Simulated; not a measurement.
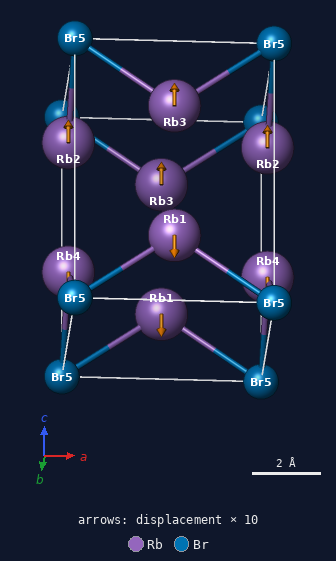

This is a relaxation of solid Rb4Br (a generated structure, set up in P4/mmm). The starting structure is drawn; orange arrows show the displacements (the part carried along by the change of the cell is left out), 10 times their true length.

Style: ball-and-stick. Shown: the cell of the calculation, from a free direction.

These are results of DFT PBE, scalar-relativistic, plane waves, PAW, not measurements.

Input file:
```yaml
crystal:
  lattice:
    - [5.91306824, 0.0, 0.0]
    - [0.0, 5.91306824, 0.0]
    - [0.0, 0.0, 8.3623413]
  atoms:
    - { symbol: Rb, position: [0.5, 0.0, 0.25] }
    - { symbol: Rb, position: [0.0, 0.5, 0.75] }
    - { symbol: Rb, position: [0.5, 0.0, 0.75] }
    - { symbol: Rb, position: [0.0, 0.5, 0.25] }
    - { symbol: Br, position: [0.0, 0.0, 0.0] }
basis:
  ecutwfc: 420
kpoints:
  mp_grid: { grid: [6, 6, 6] }
hamiltonian:
  xc: pbe
scf:
  occupations: { method: gaussian, width: 0.1 }
output:
  forces: true
  stress: true
  eigenvalues: true
  write_density: true
  write_potential: true
  elf: true
  volumetric_format: npy
relax:
  adjacent_minimum: "off"
  f_tol: 0.01
  max_steps: 80
  cell: { stress_tol: 0.05 }
```

Run as
```bash
dft run input.yaml --threads 1 --pin off --max-ram 2048MiB --backend cpu --events-out ev --progress --plain --runs-dir out
```

### Which element moves most?

Rubidium: up to 0.075 Å, against 0.000 Å for bromine.

### What did the optimiser do to the structure, and how much energy did it gain?

After 4 accepted moves (5 points after the start) the energy has fallen by 0.159 eV per cell of the calculation. Largest force component: 0.029 eV/Å at the start, 0.0013 eV/Å at the end. The pressure goes from 1.01 to 0.00 GPa. The SCF was repeated once at an unchanged geometry on a basis and grid sized afresh for the cell, which shifted the energy by 0.4 meV per cell of the calculation at most. The largest moves relative to the cell, 0.075 Å, are those of Rb1, Rb2, Rb3 and Rb4. Rb2 goes along +c. Br stays in place. The drawn cell changes as follows: a = b 5.913 → 6.262 Å (+5.9 %), c 8.362 → 8.920 Å (+6.7 %); the volume changes by +19.6 %. Among the contacts that change: Rb1–Br5 3.621 → 3.801 Å. The space group stays P4/mmm (No. 123).

Run time: the PBE cell relaxation behind this (5 atoms in its input) took 1.8 min (wall time) on one thread of Arm Neoverse V2, with a peak memory of 0.62 GiB. The host was shared with other jobs. The program was a development build.
